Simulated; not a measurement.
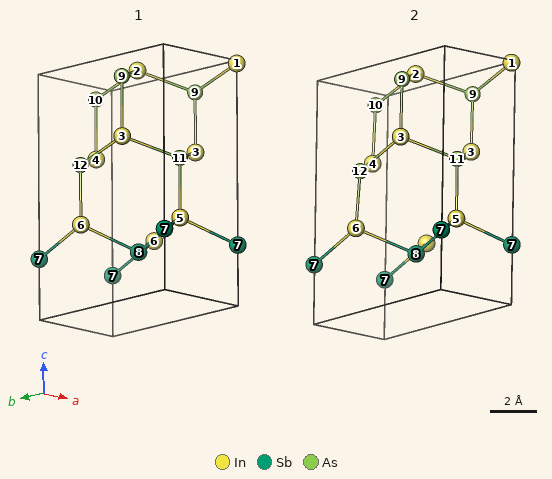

Two geometries of a crystal of In3SbAs2 (a generated structure, set up in P1) (coarse preliminary run), drawn at one scale. One is the start of a relaxation, the other its converged end. The picture is a ball-and-stick view of the cell of the calculation, seen from a free direction.

Theory: DFT PBE, scalar-relativistic, plane waves, PAW. Set-up: plane-wave cutoff 420 eV; k-point mesh 6 × 4 × 2; occupations gaussian; smearing width 0.2 eV; no spin polarisation; cell and atoms relaxed; force threshold 0.025 eV/Å; at most 60 steps.

**Which geometry has the lower energy?**

Structure 1 is the relaxed one. Over 3 accepted moves (4 points after the start) the energy falls by 45.3 meV per atom. Largest force component: 1 eV/Å at the start, 0.0092 eV/Å at the end. Pressure: 0.95 GPa at the start and 0.01 GPa at the end. The SCF was repeated once at an unchanged geometry on a basis and grid sized afresh for the cell, which shifted the energy by 0.1 meV per atom at most. The largest move relative to the cell is that of In1, 0.18 Å roughly along [3 −1 −1]. By element the largest moves are In 0.18 Å, Sb 0.14 Å, As 0.13 Å. The drawn cell changes as follows: a 4.361 → 4.486 Å (+2.9 %), b 7.951 → 7.752 Å (−2.5 %), c 10.890 → 10.992 Å (+0.9 %), α 92.3° → 90.1°, β 88.8° → 90.0°, γ 88.9° → 90.0°; the volume changes by +1.4 %. Some distances before and after: In1–As10 2.894 → 2.721 Å, In3–As9 2.560 → 2.686 Å, In6–As12 2.549 → 2.670 Å, In5–Sb7 2.689 → 2.806 Å. Bond angles that change, for instance: In3–As12–In6 117.5° → 108.1°, In1–As10–In1 103.0° → 111.1°, As10–In1–As10 103.0° → 111.1°. Within 0.06 Å the space group is P1 at the start and P3m1 at the end; at a tighter tolerance small leftover displacements or strains of the cell lower it. Cost: 5.2 min on 1 thread of Intel(R) Xeon(R) 6975P-C (Granite Rapids), on a shared host, peak memory 1.1 GiB.
